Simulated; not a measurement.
System: NiAs-type MgS, space group P6_3/mmc (No. 194), 4 atoms in the cell, relaxed with r2SCAN; a = 3.645 Å, c = 6.147 Å (hexagonal axes). Starting point: PBE, built-in PAW set, no spin polarisation, no spin-orbit coupling, 6×6×2 k mesh, 420 eV cutoff, fixed occupations. Many-body step: G0W0 with empty bands 524, screening cutoff 220 eV and frequency treatment contour deformation.

In PBE the smallest gap over these k points is 3.41 eV, with direct gaps of 3.54 eV at Γ, 4.66 eV at M and 5.54 eV at K.

### What does G0W0 give?

Over the k points that were corrected, the smallest gap goes from 3.41 eV in PBE (Γ to K) to 4.92 eV in G0W0 (Γ to K), a change of +1.51 eV (+44 %). Counted from the valence top, the lowest empty level moves by +1.45 eV at Γ, +1.39 eV at M and +1.51 eV at K; over the 11 points that were corrected the shifts run from +1.39 to +1.52 eV: a spread of 0.13 eV on a mean of 1.46 eV, so one scissor shift describes this level well. Only two empty levels a point were corrected, so a higher one could drop under them. The top filled level also moves against the valence top, by −0.10 eV at K. Down to 2.1 eV under the top, the filled levels drop by about 0.05 eV more for each eV of depth, so the valence band is stretched by about 5 %.

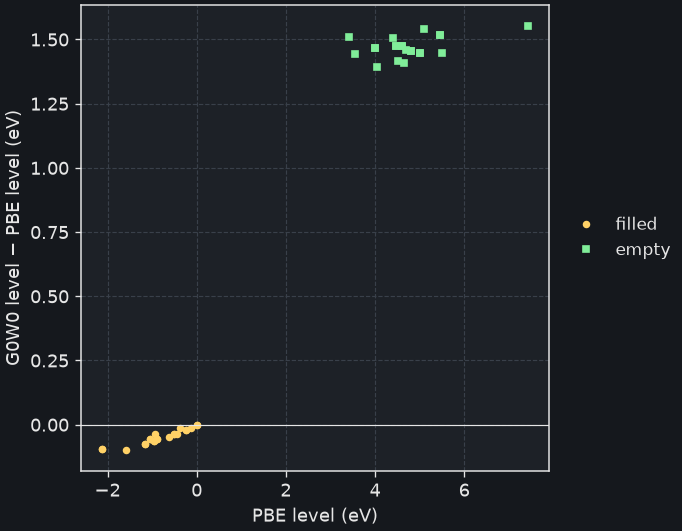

Change of each level from PBE to G0W0 against its PBE energy, both sets counted from their own valence top.

```
k point  PBE direct gap (eV)  G0W0 direct gap (eV)
      Γ                 3.54                  4.99
      M                 4.66                  6.10
      K                 5.54                  7.14
```

The k mesh is coarse (spacing up to 0.51 Å⁻¹), so the values aren't converged. The usual form of MgS is rocksalt. Bands, cutoffs and mesh are finite, so these values aren't at the basis limit.

The run behind this (4 atoms in its input) took 4.8 min of wall time on 2 threads of Intel Xeon 6975P-C (Granite Rapids), with a peak memory of 1.2 GiB. Launch command: `dft run input.yaml --threads 2 --pin off --max-ram 2211MiB --backend cpu --events-out ev --progress --plain --runs-dir out`. The host was shared, so the time is rough. The program was a development build.
